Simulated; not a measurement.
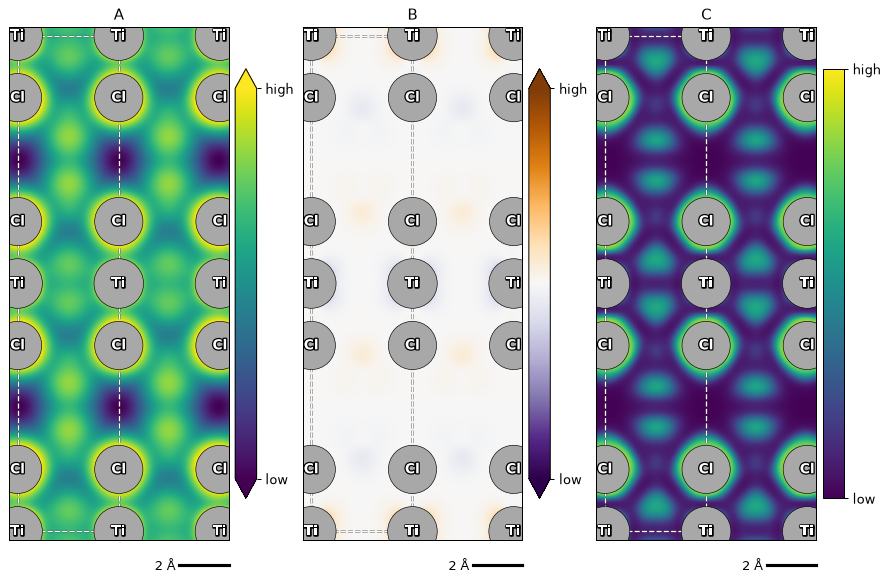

TiCl2: 3 fields on the (100) plane of the cell of the magnetic structure, with unlabelled colour scales. Grey discs cover the atomic cores.

Space group Fm-3m (the run itself found R-3m); started from the fluorite prototype, which need not be the ambient phase; computed pressure about 21 GPa in this cell; the SCF solution may not be the lowest one; the program warned that another magnetic order may lie lower; spin-polarised.

All numbers below come from DFT r2SCAN, scalar-relativistic, plane waves, PAW.

```xyz
18
Lattice="2.9099 0.0000 2.9099 -2.9099 2.9099 0.0000 -11.6395 -11.6395 11.6395" Properties=species:S:1:pos:R:3 pbc="T T T"
Ti    0.0000    0.0000    0.0000
Ti   -2.9098   -2.9098    5.8197
Ti   -8.7297   -5.8198    8.7297
Cl   -4.3649   -1.4550    4.3648
Cl   -7.2747   -7.2747    7.2747
Cl  -10.1845  -10.1845   13.0944
Cl   -1.4549   -1.4549    4.3648
Cl   -7.2747   -4.3648    7.2747
Cl  -10.1846  -10.1846   10.1846
Ti   -2.9099    0.0000    2.9099
Ti   -5.8198   -5.8198    5.8198
Ti   -8.7296   -8.7296   11.6395
Cl   -1.4549   -1.4549    1.4549
Cl   -4.3648   -4.3648    7.2747
Cl  -10.1846   -7.2747   10.1846
Cl   -1.4550    1.4549    1.4550
Cl   -4.3648   -4.3648    4.3648
Cl   -7.2746   -7.2747   10.1845
```

Q: The panels show electron localisation function, spin density and valence pseudo-density in some order. Assign them.

A: Panel A: valence pseudo-density. Panel B: spin density (confined to the magnetic sites and close to zero elsewhere). Panel C: electron localisation function. From the grid: Ti–Cl (2.52 Å): ρ at the midpoint is about 0.33 e/Å³; the ELF peaks at about 0.90 in the valence shell of Cl, 0.8 Å from its nucleus, and is about 0.35 at the midpoint.

Run time: the r2SCAN single point behind this (6 atoms in its input) took 32 s of wall time on one thread of Intel Xeon at 2.7 GHz, with a peak memory of 0.84 GiB. The command was `dft run input.yaml --threads 1 --pin off --max-ram 2560MiB --backend cpu --events-out ev --progress --plain --runs-dir out`. The host was shared, and the program was a development build.
